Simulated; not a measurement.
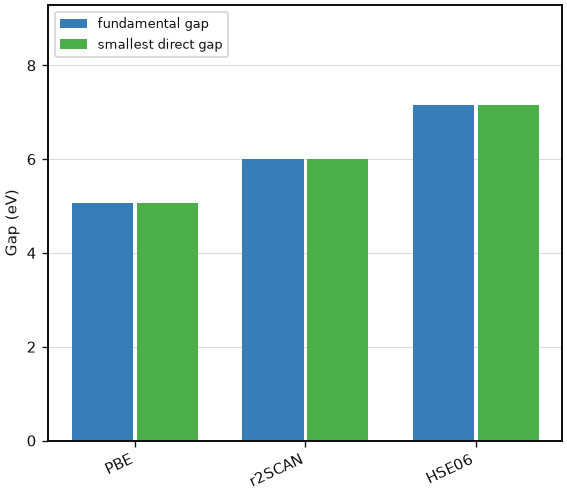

Gaps of SiO$_{2}$, space group P4_2/mnm, 6 atoms in the cell, rutile type, hydrostatic strain +1.0%, at several levels of theory on one cell (plane waves and PAW; edges over the mesh and the special points).

> How does the gap depend on the level, and does its kind change?

In rising order: PBE 5.07 eV, r2SCAN 6.01 eV and HSE06 7.15 eV. It is direct at every level.

Run times: 3 timed runs behind this took 1.6 to 11 s of wall time each, on 2 threads of AMD EPYC 7R13 (Zen 3), plus one NVIDIA H100 GPU for one of the runs. Shared hosts; development build.
